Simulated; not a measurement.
**What a change does: single-point calculation on ScAlN2**

System: ScAlN2 (P1, 8 atoms in the cell).
Method of run 1: DFT PBE, scalar-relativistic, plane waves, PAW, no spin polarisation.

The structure was made by a generator, so it may or may not be a known phase. Text and figures count atoms from 1; the logs count them from 0 in places.

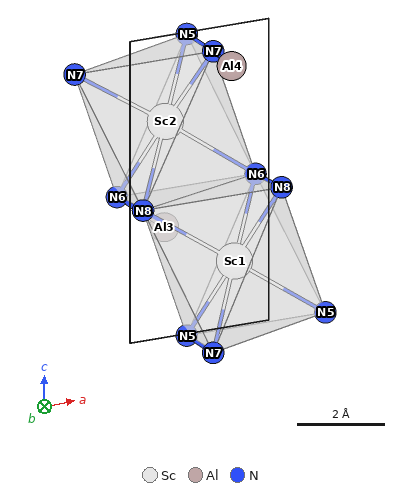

Fig. 1: The input geometry (polyhedral view of the cell of the calculation, along the b axis; polyhedra are completed across the faces of the cell; atoms are numbered from 1 in the order of the input). An atom can appear more than once, as a periodic image.

### Input, run 1
```yaml
crystal:
  lattice:
    - [3.2436299977, 0.0, 0.0]
    - [0.0547790618, 4.8398851144, 0.0]
    - [1.1554785826, 0.3912498603, 6.8656336204]
  atoms:
    - { symbol: Sc, position: [0.7543512066, 0.5308580749, 0.2147197005] }
    - { symbol: Sc, position: [0.2549436749, 0.5662552517, 0.7158895769] }
    - { symbol: Al, position: [0.246853356, 0.9873301735, 0.3657994186] }
    - { symbol: Al, position: [0.7336376694, 0.0090242582, 0.8626943459] }
    - { symbol: "N", position: [0.4100620475, 0.6150197531, 0.9939209407] }
    - { symbol: "N", position: [0.9057823108, 0.5869161146, 0.492120817] }
    - { symbol: "N", position: [0.6003546194, 0.3663474473, 0.9219722752] }
    - { symbol: "N", position: [0.0940151154, 0.338248927, 0.4328829253] }
basis:
  ecutwfc: 420
kpoints:
  mp_grid: { grid: [6, 4, 4] }
hamiltonian:
  xc: pbe
scf:
  occupations: { method: gaussian, width: 0.1 }
  lower_state_search: "off"
output:
  forces: true
  stress: true
  eigenvalues: true
```

Command:
```bash
dft run input.yaml --threads 1 --pin off --max-ram 2560MiB --backend cpu --events-out ev --progress --plain --runs-dir out
```

Hardware: 1 thread of Arm Neoverse V2, 24 GiB of memory available, shared host.

### Output, shortened to warnings, some set-up lines, iterations and results (run 1)
```
Basis set: ecut = 420 eV, 2117 PW (Γ), exchange–correlation on 48×72×96 points (8 copies of the dense FFT grid, shifted against one another)
Symmetry: 1 space group operations
k-points: 52 of 96 (time reversal used)
Initial density: superposition of atomic densities (neutral atoms: chi_scale 0, normalization atom), corrected by the library's trained network
[...]
SCF iter   1: F=—  HF=-6884.960860 eV  |F-HF|=—  |Δ(HF+E_count)|=         —  Δρ=7.61e-3  dr2=7.84e-2  ethr=1.77e-3  ⟨swp⟩=6.1  Hψ=7535  notcnv=0
SCF iter   2: F=—  HF=-6884.950799 eV  |F-HF|=—  |Δ(HF+E_count)|=   1.01e-2  Δρ=4.22e-3  dr2=2.41e-2  ethr=1.63e-4  ⟨swp⟩=1.0  Hψ=2080  notcnv=0
SCF iter   3: F=—  HF=-6884.947702 eV  |F-HF|=—  |Δ(HF+E_count)|=   3.10e-3  Δρ=2.10e-3  dr2=8.05e-3  ethr=5.03e-5  ⟨swp⟩=2.1  Hψ=2218  notcnv=0
SCF iter   4: F=—  HF=-6884.946297 eV  |F-HF|=—  |Δ(HF+E_count)|=   1.40e-3  Δρ=5.45e-4  dr2=4.15e-4  ethr=1.68e-5  ⟨swp⟩=2.0  Hψ=2340  notcnv=0
SCF iter   5: F=—  HF=-6884.946276 eV  |F-HF|=—  |Δ(HF+E_count)|=   2.17e-5  Δρ=2.12e-4  dr2=6.60e-5  ethr=8.65e-7  ⟨swp⟩=2.0  Hψ=2208  notcnv=0
SCF iter   6: F=—  HF=-6884.946262 eV  |F-HF|=—  |Δ(HF+E_count)|=   1.40e-5  Δρ=1.17e-4  dr2=2.01e-5  ethr=1.38e-7  ⟨swp⟩=2.0  Hψ=2382  notcnv=0
SCF iter   7: F=—  HF=-6884.946260 eV  |F-HF|=—  |Δ(HF+E_count)|=   1.55e-6  Δρ=2.98e-5  dr2=1.76e-6  ethr=4.18e-8  ⟨swp⟩=2.0  Hψ=2147  notcnv=0  defer=4
SCF iter   8: F=—  HF=-6884.946260 eV  |F-HF|=—  |Δ(HF+E_count)|=   2.88e-8  Δρ=8.97e-6  dr2=1.62e-7  ethr=3.67e-9  ⟨swp⟩=2.0  Hψ=2162  notcnv=0  defer=4
SCF iter   9: F=-6884.946260 eV  HF=-6884.946260 eV  |F-HF|=2.66e-8  |Δ(HF+E_count)|=   1.17e-8  Δρ=6.04e-6  dr2=4.16e-8  ethr=2.08e-10  ⟨swp⟩=9.1  Hψ=6473  notcnv=0
SCF 1 converged in 9 iterations: F = -6884.946260 eV  dr2 = 4.16e-8
SCF converged after 9 iterations
Free energy (F): -6884.946260 eV
Harris-Foulkes:  -6884.946260 eV  (|F-HF|=2.66e-8)
Internal energy: -6884.942361 eV  (E = F + TS)
E sigma→0 (E₀):  -6884.944311 eV
Entropy (-TS):   -0.003899 eV (-0.487 meV/atom)
Fermi energy:    9.372167 eV
--- Per-component energies (eV) ---
  E_band       = -322.019133
  E_kinetic    = 1095.996526
  E_local      = -3343.702010  (includes V_loc(G=0)·N_el)
  E_nonlocal   = 366.566606
  E_hartree    = 1248.305696
  E_xc         = -529.872889
  E_vxc        = -623.662190  (∫ρ·V_xc dr)
  E_paw        = -3353.173766  (= ΣΔE_a)
  E_vpaw       = -313.829650  (= ΣTr[D̂ρ^β])
  E_aug_tail   = 0.000398  (compensation charges beyond the density's cutoff)
  E_ewald      = -2369.062921
  E_smearing   = -0.003899  (= −TS)
  E_closure    = -0.000000  (closes the sum)
  Σ components = -6884.946260   (vs F -6884.946260, Δ=0.00e0)
--- Forces (eV/Å), atoms counted from 1 ---
  atom   1  Sc    -0.01084494    -0.16307094    -0.09626469
  atom   2  Sc     0.03381199    -0.69058630    -0.35890820
  atom   3  Al    -0.78285836     0.35930704     0.54836058
  atom   4  Al    -0.65977010     0.12250619     0.69398192
  atom   5  N     -0.51898449     0.30289604     0.29969252
  atom   6  N     -0.55727700     0.65194276     0.08652073
  atom   7  N      1.21686829    -0.26025782    -0.49821534
  atom   8  N      1.27904945    -0.32272847    -0.67513640
  max |Σ_I F_I| component: 3.11e-5 eV/Å
--- Stress (GPa, compression-positive) ---
        1.909267      -2.453750       9.797726
       -2.453743       0.921767      -1.353515
        9.797728      -1.353514       1.162909
  P = ⅓ Tr σ = 1.3313 GPa (13.313 kbar)
```

The input of run 2 differs as follows (lines with − go, lines with + come):
```diff
-    - { symbol: "N", position: [0.4100620475, 0.6150197531, 0.9939209407] }
-    - { symbol: "N", position: [0.9057823108, 0.5869161146, 0.492120817] }
-    - { symbol: "N", position: [0.6003546194, 0.3663474473, 0.9219722752] }
-    - { symbol: "N", position: [0.0940151154, 0.338248927, 0.4328829253] }
+    - { symbol: "N", position: [0.4100620475, 0.6150197531, 0.9939209407], spin: 1.0 }
+    - { symbol: "N", position: [0.9057823108, 0.5869161146, 0.492120817], spin: 1.0 }
+    - { symbol: "N", position: [0.6003546194, 0.3663474473, 0.9219722752], spin: 1.0 }
+    - { symbol: "N", position: [0.0940151154, 0.338248927, 0.4328829253], spin: 1.0 }
+  populations: true
+magnetization:
+  spin_polarized: true
```

Predict how the results change.

The energy is the same within 0.01 meV per atom. With spin allowed, the absolute moment of the cell comes to 0.00 μB. The SCF takes 17 iterations against 9. On the same kind of shared host run 2 took about 4.5 times as long. The two runs start from different initial densities, which also moves the count.

### Output, shortened to warnings, some set-up lines, iterations and results (run 2)
```
WARN: the starting moments were not kept: the SCF closed with an absolute magnetisation of 1.2e-5 μB, where they sum to 4 μB in size (4 sites). That is at most 0.1 of that sum. Measured as dr2_m measures the in/out step, that magnetisation stands 9.8e-12 eV from none, at or under the dr2_threshold of 1.0e-7 eV: it is no larger than a step whose dr2_m would equal this threshold. The system may …
Basis set: ecut = 420 eV, 2117 PW (Γ), exchange–correlation on 48×72×96 points (8 copies of the dense FFT grid, shifted against one another)
Symmetry: 1 space group operations
k-points: 52 of 96 (time reversal used)
Initial density: superposition of atomic densities (chi_scale 0.1, normalization cell, long waves kept (reshape's long-wave potential 0.03 eV rms))
[...]
SCF iter   1: F=—  HF=-6885.724588 eV  |F-HF|=—  |Δ(HF+E_count)|=         —  Δρ=5.59e-2 (↑5.06e-2 ↓5.59e-2)  dr2=7.39e0  dr2_m=1.56e0  M=0.230 μB ∫|m|=1.181 μB  β_m=0.30  …
SCF iter   2: F=—  HF=-6885.200594 eV  |F-HF|=—  |Δ(HF+E_count)|=   5.24e-1  Δρ=4.23e-2 (↑3.50e-2 ↓4.23e-2)  dr2=3.28e0  dr2_m=9.11e-1  M=0.098 μB ∫|m|=0.941 μB  β_m=0.30  …
SCF iter   3: F=—  HF=-6884.697348 eV  |F-HF|=—  |Δ(HF+E_count)|=   5.03e-1  Δρ=2.49e-2 (↑2.42e-2 ↓2.49e-2)  dr2=4.68e-1  dr2_m=5.15e-1  M=0.078 μB ∫|m|=0.737 μB  β_m=0.30  …
SCF iter   4: F=—  HF=-6884.769033 eV  |F-HF|=—  |Δ(HF+E_count)|=   7.17e-2  Δρ=1.93e-2 (↑1.93e-2 ↓1.70e-2)  dr2=1.15e-1  dr2_m=2.95e-1  M=0.060 μB ∫|m|=0.592 μB  β_m=0.30  …
SCF iter   5: F=—  HF=-6884.832751 eV  |F-HF|=—  |Δ(HF+E_count)|=   6.37e-2  Δρ=1.36e-2 (↑1.28e-2 ↓1.36e-2)  dr2=1.22e-2  dr2_m=1.70e-1  M=0.043 μB ∫|m|=0.482 μB  β_m=0.30  …
[... 8 lines ...]
SCF iter  14: F=-6884.946260 eV  HF=-6884.946260 eV  |F-HF|=1.92e-9  |Δ(HF+E_count)|=   9.07e-8  Δρ=2.63e-6 (↑2.53e-6 ↓2.63e-6)  dr2=1.92e-8  dr2_m=4.19e-9  M=-0.000 μB …
SCF iter  15: F=-6884.946260 eV  HF=-6884.946260 eV  |F-HF|=5.37e-11  |Δ(HF+E_count)|=   1.07e-8  Δρ=1.03e-6 (↑1.03e-6 ↓8.71e-7)  dr2=2.16e-9  dr2_m=5.43e-10  M=-0.000 μB …
SCF iter  16: F=-6884.946260 eV  HF=-6884.946260 eV  |F-HF|=1.75e-10  |Δ(HF+E_count)|=   1.45e-9  Δρ=4.31e-7 (↑3.34e-7 ↓4.31e-7)  dr2=4.35e-10  dr2_m=6.63e-11  M=0.000 μB …
SCF iter  17: F=-6884.946260 eV  HF=-6884.946260 eV  |F-HF|=1.00e-10  |Δ(HF+E_count)|=  2.11e-10  Δρ=2.26e-7 (↑2.26e-7 ↓2.06e-7)  dr2=1.63e-10  dr2_m=1.32e-11  M=0.000 μB …
SCF 1 converged in 17 iterations: F = -6884.946260 eV  dr2 = 1.63e-10
SCF converged after 17 iterations
Magnetization: 0.0000 μB (24.0000 up, 24.0000 down)
Absolute magnetization: 0.0000 μB (∫|ρ↑−ρ↓|, with the PAW one-centre terms)
Spin contamination: 0.0000 ħ² per cell (⟨S²⟩ above its minimum at these occupations)
Per-site moments (μB) at R_I (Å): [(2.555799705900713e-9, 0.8524332306264258), (2.686177177262157e-7, 0.8546276151759474), (-5.1404730237846504e-8, 0.7545216136461468), (-5.031653015505605e-8, 0.7556449056516209), (-5.384004590179582e-8, 0.5880091373176553), (-7.668549524767819e-7, …
Free energy (F): -6884.946260 eV
Harris-Foulkes:  -6884.946260 eV  (|F-HF|=1.00e-10)
Internal energy: -6884.942361 eV  (E = F + TS)
E sigma→0 (E₀):  -6884.944311 eV
Entropy (-TS):   -0.003899 eV (-0.487 meV/atom)
Fermi energy:    9.372152 eV
--- Per-component energies (eV) ---
  E_band       = -322.019389
  E_kinetic    = 1095.996549
  E_local      = -3343.701396  (includes V_loc(G=0)·N_el)
  E_nonlocal   = 366.566619
  E_hartree    = 1248.305043
  E_xc         = -529.872894
  E_vxc        = -623.662192  (∫ρ·V_xc dr)
  E_paw        = -3353.173759  (= ΣΔE_a)
  E_vpaw       = -313.829588  (= ΣTr[D̂ρ^β])
  E_aug_tail   = 0.000398  (compensation charges beyond the density's cutoff)
  E_ewald      = -2369.062921
  E_smearing   = -0.003899  (= −TS)
  E_closure    = 0.000000  (closes the sum)
  Σ components = -6884.946260   (vs F -6884.946260, Δ=0.00e0)
--- Forces (eV/Å), atoms counted from 1 ---
  atom   1  Sc    -0.01082403    -0.16308938    -0.09624172
  atom   2  Sc     0.03377876    -0.69051417    -0.35891292
  atom   3  Al    -0.78288108     0.35939096     0.54839437
  atom   4  Al    -0.65975283     0.12240839     0.69395173
  atom   5  N     -0.51898374     0.30282268     0.29963179
  atom   6  N     -0.55723267     0.65195953     0.08655567
  atom   7  N      1.21687349    -0.26029761    -0.49822541
  atom   8  N      1.27901751    -0.32266098    -0.67514672
  max |Σ_I F_I| component: 1.94e-5 eV/Å
--- Stress (GPa, compression-positive) ---
        1.909259      -2.453705       9.797732
       -2.453698       0.921668      -1.353544
        9.797735      -1.353543       1.162978
  P = ⅓ Tr σ = 1.3313 GPa (13.313 kbar)
--- Löwdin populations: 8 sites ---
  site symbol       q [e]    m [muB]
     0     Sc     10.1174     0.0000
     1     Sc     10.1391     0.0000
     2     Al      2.7081     0.0000
     3     Al      2.6879     0.0000
     4      N      5.4829    -0.0000
     5      N      5.4613    -0.0000
     6      N      5.5781     0.0000
     7      N      5.5643    -0.0000
  spilling = 0.005439 (of n_electrons = 48.000000)
```

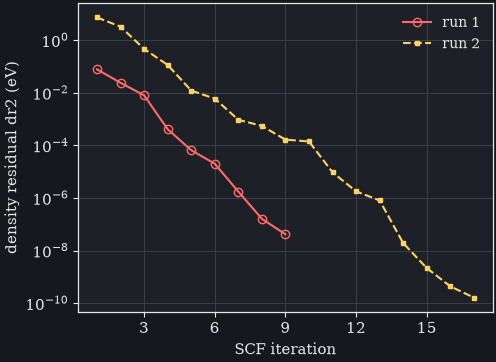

Fig. 2: Convergence of the two runs: density residual dr2 against the SCF iteration. Run 1 takes 9 iterations in all, and run 2 takes 17.

### The two runs side by side

```csv
quantity,run 1,run 2
outcome,converged,converged
free energy per atom (eV),−860.6183,−860.6183
"energy per atom, smearing taken to zero (eV)",−860.6180,−860.6180
gap on the mesh (eV),0.00,0.00
pressure (GPa),1.33,1.33
largest force (eV/Å),1.482,1.482
SCF iterations,9,17
irreducible k-points,52,52
plane waves at Γ,2117,2117
net moment of the cell (μB),–,0.00
absolute moment of the cell (μB),–,0.00
wall time (shared host),15 s,65 s
```

For run 2: Warnings: some starting moments were not kept.
